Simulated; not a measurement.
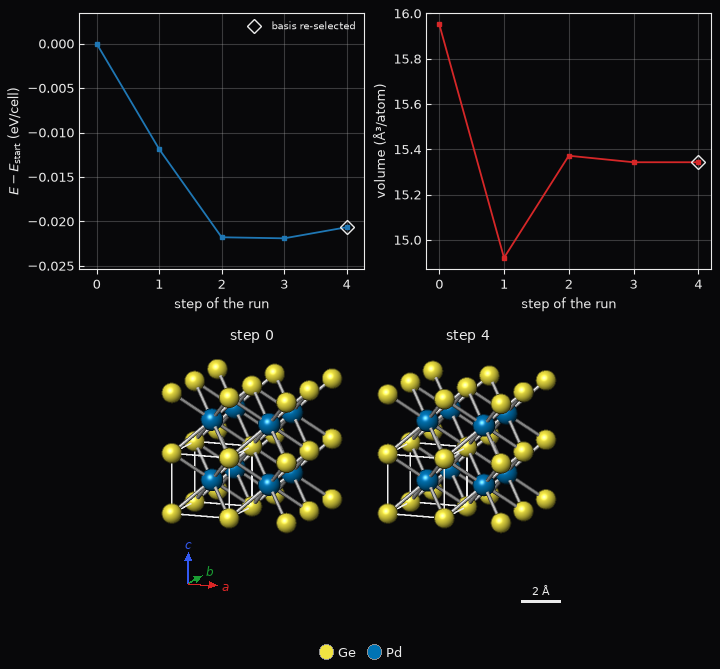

First and last geometry of a relaxation of solid GePd (a generated structure, set up in Pm-3m), with the history of the run. A ball-and-stick model of the cell of the calculation, repeated 2 × 2 × 2 with one cell outlined, seen slightly off an axis.

The run lets cell and atoms move.

Theory: Kohn-Sham DFT of a periodic cell, r2SCAN with rVV10, built-in PAW.

Input file:
```yaml
crystal:
  lattice:
    - [3.17167, 0.0, 0.0]
    - [0.0, 3.17167, 0.0]
    - [0.0, 0.0, 3.17167]
  atoms:
    - { symbol: Ge, position: [0.0, 0.0, 0.0] }
    - { symbol: Pd, position: [0.5, 0.5, 0.5] }
hamiltonian:
  xc: r2scan
  pseudopotentials: { kind: paw }
  dispersion: rvv10
kpoints:
  mp_grid: { grid: [8, 8, 8] }
scf:
  occupations: { method: fermi_dirac, width: 0.05 }
output:
  forces: true
  stress: true
  eigenvalues: true
relax:
  f_tol: 0.01
  max_steps: 40
  cell: { stress_tol: 0.05 }
```

Command:
```bash
dft run input.yaml --threads 2 --pin off --max-ram 5632MiB --backend cpu --events-out ev --progress --plain --runs-dir out
```

What do the curves and the structures tell?

Answer. It converged. The atoms keep their places relative to the cell (all moves are under 0.005 Å). The volume changes by −3.8 %, with a = b = c 3.172 → 3.131 Å (−1.3 %). Some distances before and after: Ge–Pd 2.747 → 2.711 Å. The space group stays Pm-3m (No. 221). Over 3 accepted moves (4 points after the start) the energy falls by 20.7 meV per cell of the calculation. All forces vanish by symmetry, so only the cell relaxes. Pressure: −5.16 GPa at the start and −0.04 GPa at the end. At 1 point the geometry stayed and the basis and grid were re-selected for the new cell (energy shift of 1.2 meV per cell of the calculation at most each time). The run took 13 s on 2 threads of Arm Neoverse V1, with other jobs on the host, peak memory 0.36 GiB.

```json
{"step": "0", "E − E(0), meV/atom": "0.00", "pressure, GPa": "-5.16", "volume, Å³/atom": "15.953", "note": ""}
{"step": "1", "E − E(0), meV/atom": "-5.93", "pressure, GPa": "4.28", "volume, Å³/atom": "14.921", "note": ""}
{"step": "2", "E − E(0), meV/atom": "-10.89", "pressure, GPa": "-0.28", "volume, Å³/atom": "15.372", "note": ""}
{"step": "3", "E − E(0), meV/atom": "-10.95", "pressure, GPa": "-0.01", "volume, Å³/atom": "15.343", "note": ""}
{"step": "4", "E − E(0), meV/atom": "-10.33", "pressure, GPa": "-0.04", "volume, Å³/atom": "15.343", "note": "same geometry, new basis"}
```
